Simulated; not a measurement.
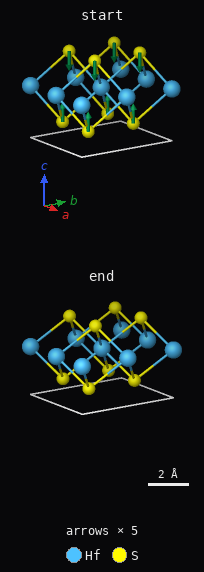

The structure of a free-standing layer of HfS$_{2}$ (a generated structure, set up in P-3m1) (coarse preliminary run) before (top) and after (bottom) a relaxation, at one scale. The green arrows give the displacements (the part carried along by the change of the cell is left out), magnified 5 times.

Style: ball-and-stick. Shown: the 2 × 2 repeat of the cell, outlined in the plane, without the vacuum, slightly off an axis.

Theory: DFT PBE, scalar-relativistic, plane waves, PAW. (plane-wave cutoff 420 eV; k-point mesh 6 × 6 × 1; occupations gaussian; smearing width 0.1 eV; no spin polarisation; cell and atoms relaxed; force threshold 0.04 eV/Å; at most 70 steps)

### Describe what moved and what it gained.

The energy falls by 137 meV per atom in 3 accepted moves (4 points after the start). Largest force component: 2.1 eV/Å at the start, 0.0057 eV/Å at the end. The SCF was repeated once at an unchanged geometry on a basis and grid sized afresh for the cell, which shifted the energy by 0.1 meV per atom at most. The largest moves, 0.21 Å, are those of S atoms. Hf stays in place. In the plane the drawn cell goes a 7.230 → 7.309 Å (+1.1 %), b 7.230 → 7.309 Å (+1.1 %). Near-neighbour distances that change, for instance: Hf–S 2.661 → 2.557 Å. Among the angles between lasting bonds that change: S–Hf–S 94.4° → 88.8°, S–Hf–S 85.6° → 91.2°, Hf–S–Hf 85.6° → 91.2°. The program noted that it reset the height of the cell.

Run time: the PBE cell relaxation behind this (3 atoms in its input) took 51 s (wall time) on one thread of Arm Neoverse N1, with a peak memory of 0.55 GiB. Command: `dft run input.yaml --threads 1 --pin off --max-ram 2048MiB --backend cpu --events-out ev --progress --plain --runs-dir out`. The host was shared with other jobs. The program was a development build.
